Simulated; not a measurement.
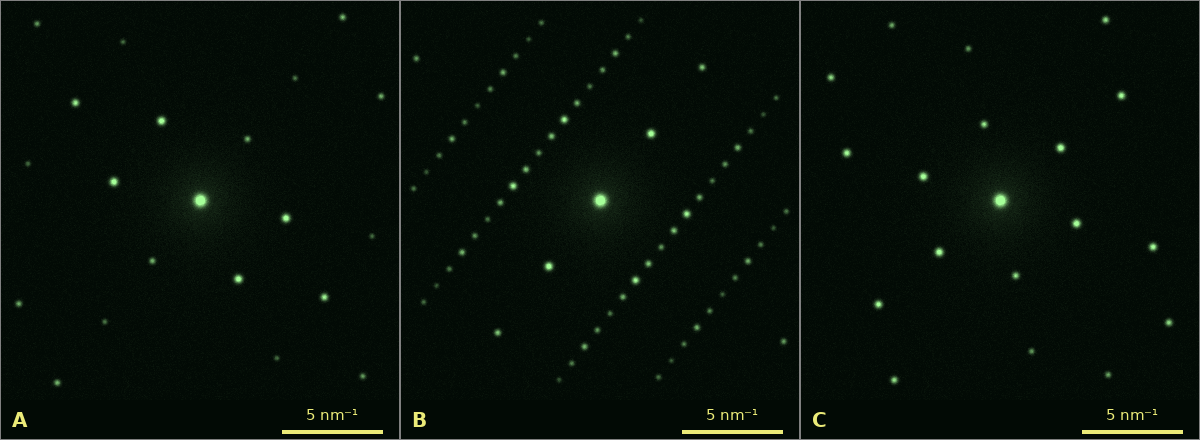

Computed electron diffraction patterns, 300 kV, single scattering only, B = 0.5 Å².

All three come from Ge, space group P6_3/mmc (No. 194), a = 2.988 Å, c = 9.553 Å (hexagonal axes). Structure: the input geometry of an electronic-structure calculation (not necessarily at equilibrium); the starting structure was generated, so it need not be a known form of this composition.

```
atom  site  symmetry       x       y       z
  Ge    2a      -3m.  0.0000  0.0000  0.0000
  Ge    2c      -6m2  0.3333  0.6667  0.2500
```

Q: Assign the zone axes [100], [101], [201] to A, B and C.

A: A is [201]: centred rectangular net of 0 1 0 at d = 2.59 Å and 1 0 -2 at d = 2.28 Å, at 63.9°. B is [100]: rectangular net of 0 0 1 (itself extinct) at d = 9.55 Å and 0 1 0 at d = 2.59 Å, at 90.0°. C is [101]: centred rectangular net of 0 1 0 at d = 2.59 Å and 1 0 -1 at d = 2.50 Å, at 61.1°.

The run behind this (4 atoms in its input) took 5.7 s on 2 threads (processor not recorded). The program was a development build.
